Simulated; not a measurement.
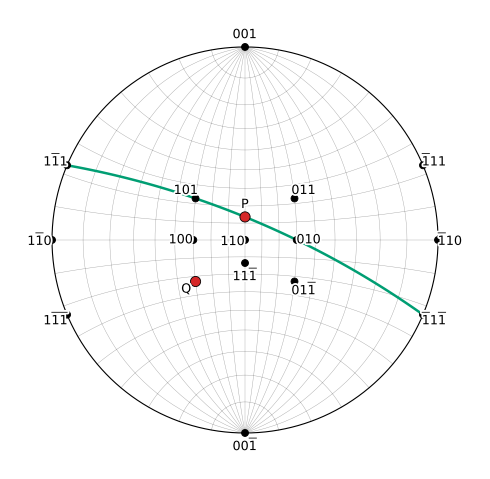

Stereographic projection of plane normals (upper hemisphere) centred on (1 1 0). Crystal: TaO₂, coordinates from a relaxation with DFT, PBE, PAW with the program's default frozen-core files, scalar-relativistic; the starting structure was generated, so it need not be a known form of this composition. All values are computed from the atomic coordinates in the standard setting (tolerance 0.002 Å).

a = 2.977 Å, b = 2.977 Å, c = 6.142 Å, α = 90.00°, β = 90.00°, γ = 120.00°.

### Index the poles marked P, Q.

P is (1 1 1), in four indices (1 1 −2 1), 13.6° from the centre; Q is (1 0 −1), in four indices (1 0 −1 −1), 37.0° from the centre.

### Which zone does the coloured great circle trace?

The zone [1 0 −1]: its poles satisfy h − l = 0.

### What is the angle between the normals of (1 −1 −1) and (1 1 −1), and what are their d_hkl = 1/|g|?

84.8°; d = 2.377 Å and 1.446 Å.

Time and hardware: the run behind this (3 atoms in its input) took 3.3 min of wall time on one thread of AMD EPYC 7R43 (Zen 3), with a peak memory of 0.46 GiB. The host was shared with other jobs. The program was a development build.
